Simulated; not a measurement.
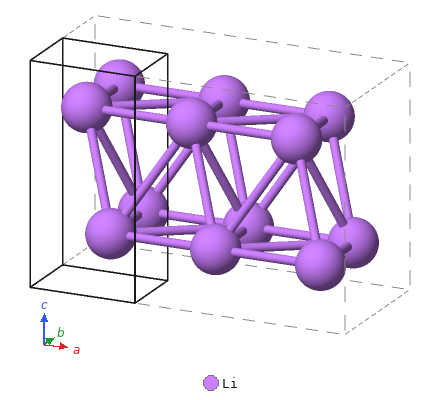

Li (P6_3/mmc, No. 194): the geometry relaxed at fixed volume with DFT HSE06, scalar-relativistic, plane waves, PAW; the starting structure was generated, so it need not be a known form of this composition.

Space group P6_3/mmc (No. 194). a = 3.085 Å, b = 3.085 Å, c = 4.937 Å, α = 90.00°, β = 90.00°, γ = 120.00°
```tsv
atom	site	symmetry	x	y	z
Li	2d	-6m2	0.3333	0.6667	0.7500
```

What will a map of the projected electrostatic potential along [001] show? Computed as the sum of neutral-atom potentials (tabulated electron scattering factors, B = 0.3 Å²) projected along the beam and smoothed by 0.25 Å; brighter is more positive.

The columns repeat on a hexagonal net with a repeat of 3.09 Å (plane group p6mm). All columns are alike (Li). The shortest distance between visible columns is 1.78 Å in projection. Along the beam the structure repeats every 4.94 Å (by the cell; the image doesn't show it).

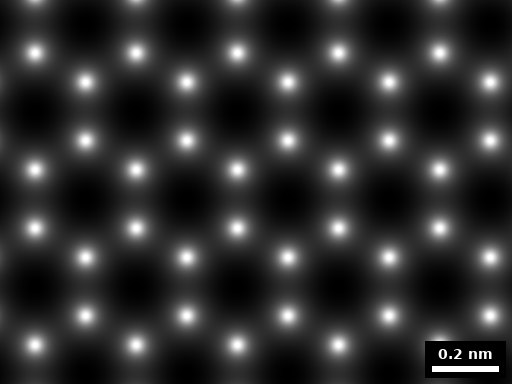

The simulated image.

What mean inner potential do neutral atoms give for this crystal?

About 8 V (the sum of the forward scattering factors over the cell volume; bonding usually lowers the true value).

Timing: the HSE06 fixed-volume relaxation behind this (2 atoms in its input) took 18 s (wall time) on 4 threads (processor not recorded). The program was a development build.
